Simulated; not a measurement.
**Two runs on PbS**

System: PbS (I4/mmm, 2 atoms in the cell).
Method of run A: DFT, PBE, plane waves, PAW, no spin polarisation.

The structure was built on a prototype by a generator. The geometry comes from this level: r2SCAN (a point of a series of strains). Text and figures count atoms from 1; the logs count them from 0 in places.

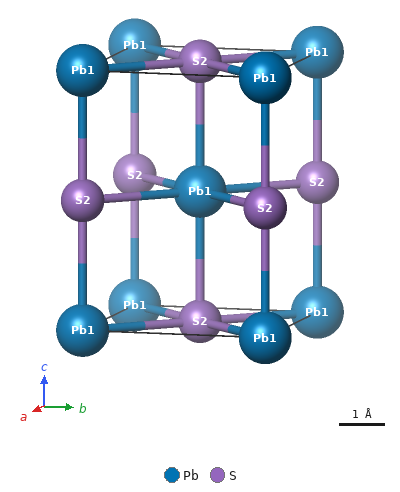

Figure 1. The structure (ball-and-stick view of the cell 2 times as large as that of the calculation, set on its symmetry axes, seen slightly off an axis; atoms are numbered from 1 in the order of the input). Near neighbours in the crystal (not all of them lie inside the picture): Pb has 6 S at 2.97 to 3.04 Å; S has 6 Pb at 2.97 to 3.04 Å.

**The input, run A**
```yaml
crystal:
  lattice:
    - [0.0, 3.0424965216, 2.9737751618]
    - [3.0424965216, 0.0, 2.9737751618]
    - [3.0424965216, 3.0424965216, 0.0]
  atoms:
    - { symbol: Pb, position: [0.0, 0.0, 0.0] }
    - { symbol: S, position: [0.5, 0.5, 0.5] }
kpoints:
  mp_grid: { grid: [8, 8, 8] }
  band_path:
    path:
      - [0.0, 0.0, 0.0]
      - [0.5, 0.0, 0.5]
      - [0.625, 0.25, 0.625]
      - [0.375, 0.375, 0.75]
      - [0.5, 0.5, 0.5]
      - [0.5, 0.25, 0.75]
    npoints: 1
hamiltonian:
  xc: pbe
scf:
  occupations: { method: fermi_dirac, width: 0.02 }
  n_extra_bands: 4
output:
  forces: true
  stress: true
  eigenvalues: true
  write_density: true
  write_potential: true
  elf: true
  volumetric_format: npy
```

Launched with:
```bash
dft run input.yaml --threads 4 --pin off --max-ram 3686MiB --backend cpu --events-out ev --progress --plain --runs-dir out
```

Hardware: 4 threads of an Arm (aarch64) CPU, shared host.

**Output, shortened to warnings, some set-up lines, iterations and results (run A)**
```
Basis set: ecut = 420 eV, 1065 PW (Γ), exchange–correlation on 60×60×60 points (8 copies of the dense FFT grid, shifted against one another)
Symmetry: 16 space group operations
k-points: 59 of 512
Initial density: superposition of atomic densities (neutral atoms: chi_scale 0, normalization atom), corrected by the library's trained network
[...]
SCF iter   1: F=—  HF=-12809.564749 eV  |F-HF|=—  |Δ(HF+E_count)|=         —  Δρ=1.13e-3  dr2=1.23e-3  ethr=1.77e-3  ⟨swp⟩=6.4  Hψ=4971  notcnv=0
SCF iter   2: F=—  HF=-12809.563373 eV  |F-HF|=—  |Δ(HF+E_count)|=   1.38e-3  Δρ=4.97e-4  dr2=1.35e-4  ethr=6.15e-6  ⟨swp⟩=2.1  Hψ=1975  notcnv=0
SCF iter   3: F=—  HF=-12809.563375 eV  |F-HF|=—  |Δ(HF+E_count)|=   1.12e-6  Δρ=1.67e-4  dr2=1.52e-5  ethr=6.76e-7  ⟨swp⟩=2.0  Hψ=1290  notcnv=0
SCF iter   4: F=—  HF=-12809.563376 eV  |F-HF|=—  |Δ(HF+E_count)|=   1.02e-6  Δρ=4.82e-5  dr2=1.37e-6  ethr=7.59e-8  ⟨swp⟩=2.2  Hψ=1029  notcnv=0
SCF iter   5: F=-12809.563376 eV  HF=-12809.563376 eV  |F-HF|=1.06e-8  |Δ(HF+E_count)|=   3.63e-7  Δρ=7.28e-6  dr2=2.82e-8  ethr=6.86e-9  ⟨swp⟩=3.0  Hψ=1422  notcnv=0
SCF iter   6: F=-12809.563376 eV  HF=-12809.563376 eV  |F-HF|=1.76e-10  |Δ(HF+E_count)|=   2.38e-9  Δρ=4.95e-7  dr2=5.91e-11  ethr=1.41e-10  ⟨swp⟩=5.7  Hψ=4623  notcnv=0
SCF 1 converged in 6 iterations: F = -12809.563376 eV  dr2 = 5.91e-11
NSCF: frozen V_eff on 6 k-points
SCF converged after 6 iterations
Free energy (F): -12809.563376 eV
Harris-Foulkes:  -12809.563376 eV  (|F-HF|=1.76e-10)
Internal energy: -12809.563376 eV  (E = F + TS)
E sigma→0 (E₀):  -12809.563376 eV
Entropy (-TS):   -0.000000 eV (-0.000 meV/atom)
Fermi energy:    7.851997 eV
--- Per-component energies (eV) ---
  E_band       = -68.377776
  E_kinetic    = 392.163712
  E_local      = -1261.290130  (includes V_loc(G=0)·N_el)
  E_nonlocal   = 378.423018
  E_hartree    = 488.597993
  E_xc         = -317.950749
  E_vxc        = -219.694450  (∫ρ·V_xc dr)
  E_paw        = -11003.251021  (= ΣΔE_a)
  E_vpaw       = -335.176072  (= ΣTr[D̂ρ^β])
  E_aug_tail   = 0.000048  (compensation charges beyond the density's cutoff)
  E_ewald      = -1486.256247
  E_smearing   = -0.000000  (= −TS)
  E_closure    = 0.000000  (closes the sum)
  Σ components = -12809.563376   (vs F -12809.563376, Δ=0.00e0)
--- Forces (eV/Å), atoms counted from 1 ---
  atom   1  Pb    -0.00000000     0.00000000     0.00000000
  atom   2  S      0.00000000     0.00000000     0.00000000
  max |Σ_I F_I| component: 5.52e-30 eV/Å
--- Stress (GPa, compression-positive) ---
       -1.493067       0.000000       0.000000
        0.000000      -1.493067       0.000000
        0.000000       0.000000       0.904586
  P = ⅓ Tr σ = -0.6938 GPa (-6.938 kbar)
```

The input of run B differs as follows (lines with − go, lines with + come):
```diff
-    - [0.0, 3.0424965216, 2.9737751618]
-    - [3.0424965216, 0.0, 2.9737751618]
-    - [3.0424965216, 3.0424965216, 0.0]
+    - [0.0, 2.9412293325, 2.9412293325]
+    - [2.9412293325, 0.0, 2.9412293325]
+    - [2.9412293325, 2.9412293325, 0.0]
```

What does this change do to the results?

With the same functional and potentials, run B lies 15.0 meV per atom higher. The gap on the mesh goes from 0.53 to 0.26 eV. The pressure goes from −0.69 to 3.86 GPa. The volume per atom goes from 27.53 to 25.44 Å³. The number of SCF iterations is the same. The irreducible k-points go from 59 to 29. The plane waves at Γ go from 1065 to 965.

**Output, shortened to warnings, some set-up lines, iterations and results (run B)**
```
Basis set: ecut = 420 eV, 965 PW (Γ), exchange–correlation on 60×60×60 points (8 copies of the dense FFT grid, shifted against one another)
Symmetry: 48 space group operations
k-points: 29 of 512
Initial density: superposition of atomic densities (neutral atoms: chi_scale 0, normalization atom), corrected by the library's trained network
[...]
SCF iter   1: F=—  HF=-12809.534628 eV  |F-HF|=—  |Δ(HF+E_count)|=         —  Δρ=8.52e-4  dr2=5.16e-4  ethr=1.77e-3  ⟨swp⟩=6.5  Hψ=2505  notcnv=0
SCF iter   2: F=—  HF=-12809.533397 eV  |F-HF|=—  |Δ(HF+E_count)|=   1.23e-3  Δρ=4.88e-4  dr2=1.28e-4  ethr=2.58e-6  ⟨swp⟩=2.1  Hψ=981  notcnv=0
SCF iter   3: F=—  HF=-12809.533397 eV  |F-HF|=—  |Δ(HF+E_count)|=   2.88e-8  Δρ=1.83e-4  dr2=1.76e-5  ethr=6.41e-7  ⟨swp⟩=2.2  Hψ=625  notcnv=0
SCF iter   4: F=—  HF=-12809.533410 eV  |F-HF|=—  |Δ(HF+E_count)|=   1.33e-5  Δρ=4.72e-5  dr2=1.06e-6  ethr=8.81e-8  ⟨swp⟩=2.6  Hψ=618  notcnv=0
SCF iter   5: F=-12809.533410 eV  HF=-12809.533410 eV  |F-HF|=1.95e-8  |Δ(HF+E_count)|=   8.73e-8  Δρ=7.06e-6  dr2=2.58e-8  ethr=5.28e-9  ⟨swp⟩=2.0  Hψ=673  notcnv=0
SCF iter   6: F=-12809.533410 eV  HF=-12809.533410 eV  |F-HF|=6.18e-11  |Δ(HF+E_count)|=   7.87e-9  Δρ=5.62e-7  dr2=1.22e-10  ethr=1.29e-10  ⟨swp⟩=6.2  Hψ=2447  notcnv=0
SCF 1 converged in 6 iterations: F = -12809.533410 eV  dr2 = 1.22e-10
NSCF: frozen V_eff on 6 k-points
SCF converged after 6 iterations
Free energy (F): -12809.533410 eV
Harris-Foulkes:  -12809.533410 eV  (|F-HF|=6.18e-11)
Internal energy: -12809.533403 eV  (E = F + TS)
E sigma→0 (E₀):  -12809.533407 eV
Entropy (-TS):   -0.000007 eV (-0.003 meV/atom)
Fermi energy:    9.015723 eV
--- Per-component energies (eV) ---
  E_band       = -48.923320
  E_kinetic    = 394.547993
  E_local      = -1203.077054  (includes V_loc(G=0)·N_el)
  E_nonlocal   = 378.610354
  E_hartree    = 468.747753
  E_xc         = -318.949769
  E_vxc        = -221.055119  (∫ρ·V_xc dr)
  E_paw        = -11003.439666  (= ΣΔE_a)
  E_vpaw       = -335.445466  (= ΣTr[D̂ρ^β])
  E_aug_tail   = 0.000054  (compensation charges beyond the density's cutoff)
  E_ewald      = -1525.973069
  E_smearing   = -0.000007  (= −TS)
  E_closure    = 0.000000  (closes the sum)
  Σ components = -12809.533410   (vs F -12809.533410, Δ=0.00e0)
--- Forces (eV/Å), atoms counted from 1 ---
  atom   1  Pb    -0.00000000    -0.00000000     0.00000000
  atom   2  S      0.00000000    -0.00000000     0.00000000
  max |Σ_I F_I| component: 1.21e-29 eV/Å
--- Stress (GPa, compression-positive) ---
        3.863079      -0.000000       0.000000
        0.000000       3.863079      -0.000000
       -0.000000      -0.000000       3.863079
  P = ⅓ Tr σ = 3.8631 GPa (38.631 kbar)
```

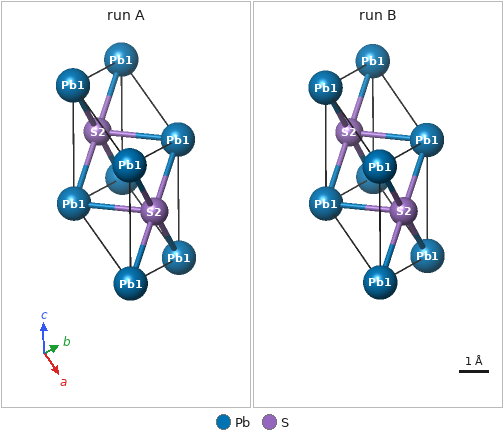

Figure 2. The two input geometries at one scale (ball-and-stick view of the reduced cell, seen slightly off an axis). The atoms keep their places relative to the cell (all moves are under 0.005 Å). Cell: a = b = c 4.254 → 4.160 Å (−2.2 %), α 91.3° → 90.0°, β 119.2° → 120.0°, γ 119.2° → 120.0°. Volume −7.6 %. Among the contacts that change: Pb1–S2 3.042 → 2.941 Å.

**The two runs side by side**

| quantity | run A | run B |
| --- | --- | --- |
| outcome | converged | converged |
| free energy per atom (eV) | −6404.7817 | −6404.7667 |
| gap on the mesh (eV) | 0.53 | 0.26 |
| pressure (GPa) | −0.69 | 3.86 |
| volume per atom (Å³) | 27.53 | 25.44 |
| largest force (eV/Å) | 0.000 | 0.000 |
| SCF iterations | 6 | 6 |
| irreducible k-points | 59 | 29 |
| plane waves at Γ | 1065 | 965 |
| wall time (shared host) | 1.9 s | 1.3 s |

For both runs: Spin–orbit coupling is left out, which matters for Pb.
